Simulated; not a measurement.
# Single-point calculation, with input and output: MoSe (part 2 of 2)

Continued. System: MoSe (Pm-3m, 2 atoms in the cell). Method: DFT PBEsol+U, scalar-relativistic, plane waves, PAW, Ueff = 3 eV on Mo d, spin-polarised; cutoff 420 eV, 14×14×14 k-mesh, Gaussian smearing of 0.05 eV, collinear spins. The structure was built on a prototype by a generator; it need not be a known phase. It belongs to a series of runs on one base structure; here: large parallel starting moments.

Geometry of the input (Å; fractional positions):
```
3.1072  0.0000  0.0000
0.0000  3.1072  0.0000
0.0000  0.0000  3.1072
Mo 0.0000  0.0000  0.0000
Se 0.5000  0.5000  0.5000
```

### Output, continued
```
SCF iter   1: F=—  HF=-10316.685430 eV  |F-HF|=—  |Δ(HF+E_count)|=         —  Δρ=5.32e-2 (↑5.32e-2 ↓3.13e-2)  dr2=9.19e-1  dr2_m=3.93e-1  M=3.448 μB ∫|m|=3.690 μB  β_m=0.30  ethr=3.07e-3  ⟨swp⟩=1.0  Hψ=358269  notcnv=0
preconditioner: auto → none  [metal: Δε(μ)=0.014 eV  Ē_g=12.707 eV  σ=0.050 eV  W_gap=0.16  n_scr=6 (ndim 8)  ℏωp=23.5 eV  f_vac=0.000  D(μ)=1.30/eV (n_scr^D=6)  sad-step TF]
SCF iter   2: F=—  HF=-10316.871701 eV  |F-HF|=—  |Δ(HF+E_count)|=   1.86e-1  Δρ=4.27e-2 (↑4.27e-2 ↓2.63e-2)  dr2=4.12e-1  dr2_m=2.80e-1  M=3.180 μB ∫|m|=3.472 μB  β_m=0.62  ethr=3.06e-3  ⟨swp⟩=2.0  Hψ=78491  notcnv=0
SCF iter   3: F=—  HF=-10317.756370 eV  |F-HF|=—  |Δ(HF+E_count)|=   8.85e-1  Δρ=2.93e-2 (↑2.93e-2 ↓1.67e-2)  dr2=1.73e-1  dr2_m=1.34e-1  M=2.136 μB ∫|m|=2.473 μB  β_m=0.70  ethr=1.37e-3  ⟨swp⟩=2.4  Hψ=101420  notcnv=0  defer=1339
SCF iter   4: F=—  HF=-10318.089143 eV  |F-HF|=—  |Δ(HF+E_count)|=         —  Δρ=8.67e-3 (↑7.98e-3 ↓8.67e-3)  dr2=2.80e-2  dr2_m=1.29e-2  M=1.483 μB ∫|m|=1.772 μB  β_m=0.70  ethr=5.77e-4  ⟨swp⟩=2.9  Hψ=133752  notcnv=0  defer=2983
Mixer restart at iter 4: flushing history
SCF iter   5: F=—  HF=-10318.118920 eV  |F-HF|=—  |Δ(HF+E_count)|=   2.98e-2  Δρ=8.60e-3 (↑8.60e-3 ↓2.45e-3)  dr2=4.85e-2  dr2_m=4.34e-3  M=1.485 μB ∫|m|=1.731 μB  β_m=0.62  ethr=9.35e-5  ⟨swp⟩=2.1  Hψ=125012  notcnv=0  defer=5121
SCF iter   6: F=—  HF=-10318.112687 eV  |F-HF|=—  |Δ(HF+E_count)|=   6.23e-3  Δρ=4.15e-3 (↑3.09e-3 ↓4.15e-3)  dr2=1.03e-2  dr2_m=2.05e-3  M=1.461 μB ∫|m|=1.720 μB  β_m=0.61  ethr=9.35e-5  ⟨swp⟩=2.4  Hψ=105164  notcnv=0  defer=5221
SCF iter   7: F=—  HF=-10318.115921 eV  |F-HF|=—  |Δ(HF+E_count)|=   3.23e-3  Δρ=2.11e-3 (↑1.83e-3 ↓2.11e-3)  dr2=1.04e-3  dr2_m=8.44e-4  M=1.433 μB ∫|m|=1.683 μB  β_m=0.79  ethr=3.42e-5  ⟨swp⟩=1.6  Hψ=80073  notcnv=0  defer=5197
SCF iter   8: F=—  HF=-10318.118827 eV  |F-HF|=—  |Δ(HF+E_count)|=   2.91e-3  Δρ=1.05e-3 (↑9.09e-4 ↓1.05e-3)  dr2=1.31e-4  dr2_m=2.45e-4  M=1.388 μB ∫|m|=1.634 μB  β_m=0.89  ethr=3.48e-6  ⟨swp⟩=2.2  Hψ=95831  notcnv=0  defer=5197
SCF iter   9: F=—  HF=-10318.119422 eV  |F-HF|=—  |Δ(HF+E_count)|=   5.95e-4  Δρ=4.23e-4 (↑4.23e-4 ↓3.30e-4)  dr2=1.53e-5  dr2_m=2.81e-5  M=1.356 μB ∫|m|=1.601 μB  β_m=0.89  ethr=4.38e-7  ⟨swp⟩=2.0  Hψ=100615  notcnv=0  defer=5185
SCF iter  10: F=—  HF=-10318.119487 eV  |F-HF|=—  |Δ(HF+E_count)|=   6.51e-5  Δρ=3.24e-4 (↑3.24e-4 ↓1.97e-4)  dr2=7.45e-6  dr2_m=1.77e-5  M=1.347 μB ∫|m|=1.591 μB  β_m=0.94  ethr=5.10e-8  ⟨swp⟩=2.0  Hψ=96191  notcnv=0  defer=5185
SCF iter  11: F=—  HF=-10318.119545 eV  |F-HF|=—  |Δ(HF+E_count)|=   5.78e-5  Δρ=1.52e-4 (↑1.52e-4 ↓1.21e-4)  dr2=8.36e-7  dr2_m=4.96e-6  M=1.336 μB ∫|m|=1.579 μB  β_m=0.97  ethr=2.48e-8  ⟨swp⟩=2.0  Hψ=96855  notcnv=0  defer=5185
SCF iter  12: F=—  HF=-10318.119567 eV  |F-HF|=—  |Δ(HF+E_count)|=   2.20e-5  Δρ=3.81e-5 (↑3.81e-5 ↓3.48e-5)  dr2=1.48e-7  dr2_m=3.24e-7  M=1.325 μB ∫|m|=1.568 μB  β_m=0.99  ethr=2.79e-9  ⟨swp⟩=2.3  Hψ=98512  notcnv=0  defer=5185
iter 13 did not close the SCF: its close was put off for a magnetic moment that had not settled (scf_convergence_deferred on its scf_iter line)
SCF iter  13: F=-10318.119569 eV  HF=-10318.119569 eV  |F-HF|=6.84e-9  |Δ(HF+E_count)|=   1.59e-6  Δρ=4.48e-6 (↑4.48e-6 ↓3.36e-6)  dr2=1.86e-9  dr2_m=2.80e-9  M=1.322 μB ∫|m|=1.564 μB  β_m=0.99  ethr=3.33e-10  ⟨swp⟩=12.0  Hψ=472652  notcnv=0
SCF iter  14: F=-10318.119569 eV  HF=-10318.119569 eV  |F-HF|=1.27e-10  |Δ(HF+E_count)|=   1.79e-8  Δρ=5.83e-7 (↑5.83e-7 ↓2.15e-7)  dr2=1.77e-10  dr2_m=2.17e-11  M=1.321 μB ∫|m|=1.563 μB  ethr=6.21e-12  ⟨swp⟩=4.2  Hψ=281842  notcnv=0
SCF 2 converged in 14 iterations: F = -10318.119569 eV  dr2 = 1.77e-10
SCF converged after 19 iterations
Magnetization: 1.3214 μB (15.6607 up, 14.3393 down)
Absolute magnetization: 1.5516 μB (∫|ρ↑−ρ↓|, with the PAW one-centre terms)
Spin contamination: 0.0661 ħ² per cell (⟨S²⟩ above its minimum at these occupations)
Per-site moments (μB) at R_I (Å): [(1.1533912981045564, 1.1100136856903635), (-0.10155070344632154, 1.1100136856903635)]
Free energy (F): -10318.119569 eV
Harris-Foulkes:  -10318.119569 eV  (|F-HF|=2.00e-10)
Internal energy: -10318.117322 eV  (E = F + TS)
E sigma→0 (E₀):  -10318.118445 eV
Entropy (-TS):   -0.002247 eV (-1.124 meV/atom)
Fermi energy:    20.093297 eV
--- Per-component energies (eV) ---
  E_band       = -293.870909
  E_kinetic    = 567.117792
  E_local      = -2524.304983  (includes V_loc(G=0)·N_el)
  E_nonlocal   = -443.843842
  E_hartree    = 1184.919431
  E_xc         = -288.472172
  E_vxc        = -330.247580  (∫ρ·V_xc dr)
  E_hubbard    = 3.169381  (on-site DFT+U / exact-exchange correction)
  E_vhub       = -1.862027  (the Hubbard potential's part of the band-sum identity)
  E_paw        = -5013.848601  (= ΣΔE_a)
  E_vpaw       = 69.431775  (= ΣTr[D̂ρ^β])
  E_aug_tail   = -0.000567  (compensation charges beyond the density's cutoff)
  E_ewald      = -3804.071508
  E_core_change = 1.217750  (= ΣΔE_core)
  E_smearing   = -0.002247  (= −TS)
  E_closure    = 0.000000  (closes the sum)
  Σ components = -10318.119569   (vs F -10318.119569, Δ=0.00e0)
--- Forces (eV/Å), atoms counted from 1 ---
  atom   1  Mo    -0.00000000     0.00000000     0.00000000
  atom   2  Se    -0.00000000     0.00000000     0.00000000
  max |Σ_I F_I| component: 4.08e-30 eV/Å
--- Stress (GPa, compression-positive) ---
        9.694036      -0.000000       0.000000
        0.000000       9.694036       0.000000
        0.000000       0.000000       9.694036
  P = ⅓ Tr σ = 9.6940 GPa (96.940 kbar)
--- Band table (eV; the first three rows and the last of 240) ---
  k-point 0 ↑: bands = ["-41.3864", "-29.0912", "-29.0912", "-29.0875", "-29.0875", "-29.0875", "-15.4568", "-15.4568", "-15.4568", "3.0689", "15.4526", "15.4526", "18.0780", "18.0780", "18.0780", "19.4203", "19.4203", "19.4203", "23.4971", "29.4691", "29.4691"]
  k-point 1 ↑: bands = ["-41.3851", "-29.0911", "-29.0907", "-29.0876", "-29.0876", "-29.0874", "-15.4745", "-15.4551", "-15.4551", "3.1401", "15.2751", "15.4920", "17.7381", "17.7381", "17.9756", "19.4348", "19.8076", "19.8076", "23.8692", "29.1275", "29.6756"]
  k-point 2 ↑: bands = ["-41.3816", "-29.0911", "-29.0895", "-29.0880", "-29.0880", "-29.0874", "-15.5238", "-15.4501", "-15.4501", "3.3478", "14.6510", "15.6057", "17.1500", "17.1500", "18.0180", "19.4757", "20.5418", "20.5418", "24.6669", "28.3137", "30.3296"]
  k-point 119 ↓: bands = ["-40.4838", "-29.1100", "-29.1100", "-29.1100", "-29.0992", "-29.0992", "-14.7858", "-14.7858", "-14.7858", "7.1768", "12.5167", "12.5167", "12.5167", "22.4572", "22.4572", "23.0401", "23.0401", "23.0401", "25.7344", "25.7344", "25.7344"]
Occupation matrices written to [file]
--- Löwdin populations: 2 sites ---
  site symbol       q [e]    m [muB]
     0     Mo     13.9493     1.4568
     1     Se     15.8951    -0.1741
  spilling = 0.005188 (of n_electrons = 30.000000)
```

### File populations.tsv
```
# site	symbol	l	j	q_up	q_dn
# orbitals = lowdin
# n_electrons = 30.000000
# spilling = 0.005188
# projection_atom_Mo: [Ar 3d10] 4s2 4p6 4d5 5s1
# projection_atom_Se: [Ar] 3d10 4s2 4p4
0	Mo	0_4S	-	0.985089	0.984757
0	Mo	0_5S	-	0.271146	0.242666
0	Mo	1_4P	-	2.996643	2.996138
0	Mo	2_4D	-	3.450142	2.022708
1	Se	0_4S	-	0.885955	0.841127
1	Se	1_4P	-	1.974570	2.193590
1	Se	2_3D	-	4.999938	4.999886
```

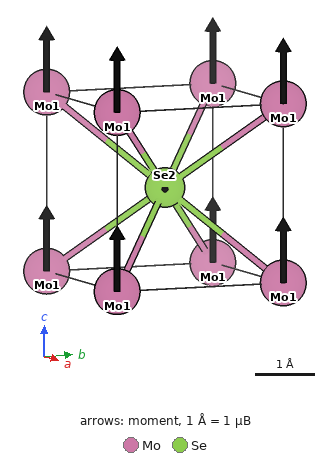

**Figure 1.** Magnetic moments of the sites as black arrows (ball-and-stick view of the cell of the calculation, seen slightly off an axis; atoms are numbered from 1 in the order of the input); small moments hardly show. The run is collinear, so the axis drawn is arbitrary. Site moments: Mo1 (1.15 μB); Se2 (−0.10 μB). They are counted near the atoms and needn't add up to the moment of the cell.

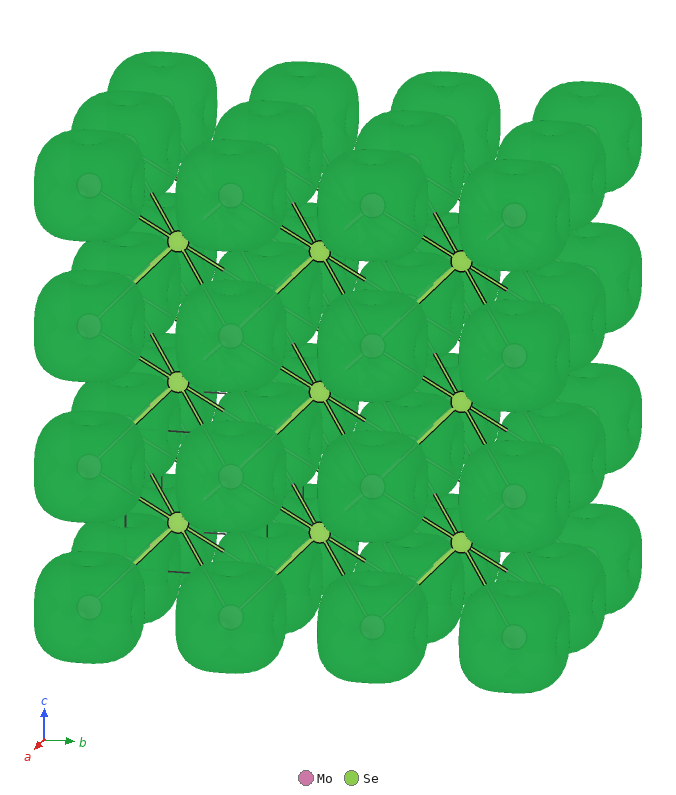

**Figure 2.** Isosurfaces of the magnetisation density (up minus down) at +0.05 (green) and −0.05 e/Å³ (red), seen slightly off an axis. Sticks mark near contacts. The outline is the cell set on symmetry axes. The cell of the calculation (2 atoms) carries 1.3 μB net. Only one sign reaches the isovalue. The plotted fields are those of the smooth pseudo-waves, so they aren't physical inside the PAW spheres.

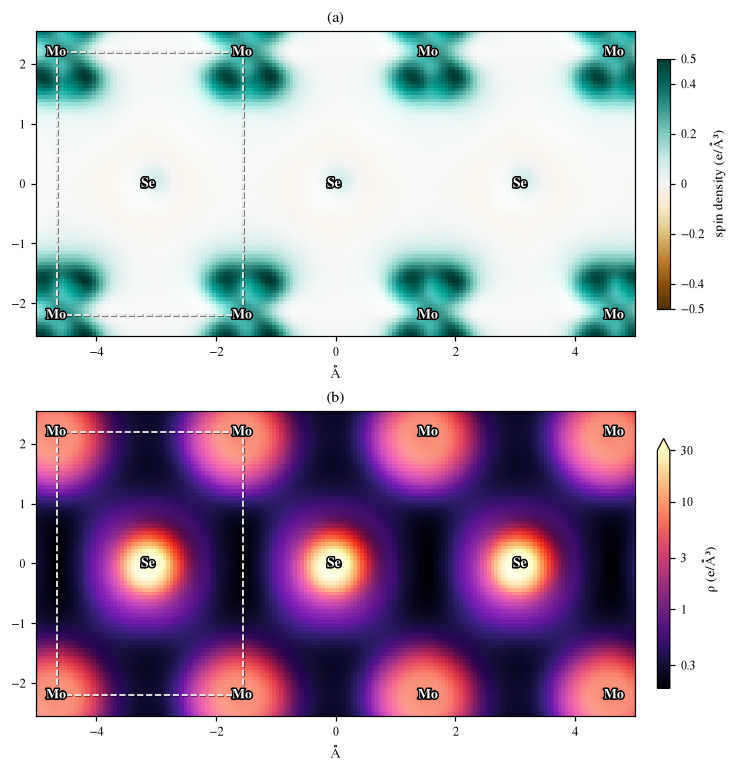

**Figure 3.** (a) spin density; (b) valence electron density on the (101) plane of the conventional cell. The section cuts through Mo and Se sites. Mo–Se (2.69 Å): ρ is about 0.37 e/Å³ halfway. Away from the nuclei the density in this plane falls to 0.18 e/Å³ at its lowest. The cell of the calculation (2 atoms) carries 1.3 μB net.

### Results in brief

- outcome: converged
- space group (tolerance 0.01 Å): Pm-3m (221)
- electrons treated: 30
- free energy: −10318.1196 eV
- Fermi energy: 20.093 eV
- gap on the k-point mesh: none (metallic)
- net moment of the cell: 1.32 μB
- integrated absolute moment: 1.55 μB
- pressure: 9.69 GPa
- largest force (length of the vector): under 0.001 eV/Å
- wall time: 3.2 min
- peak memory: 2.1 GiB

### Notes

The electronic state found may not be the lowest one. The cell is under a pressure of 9.7 GPa at this level, so it is not at its volume of zero pressure.

Hardware: one thread of Intel Xeon 6975P-C (Granite Rapids). The host was shared with other jobs. The program was a development build.
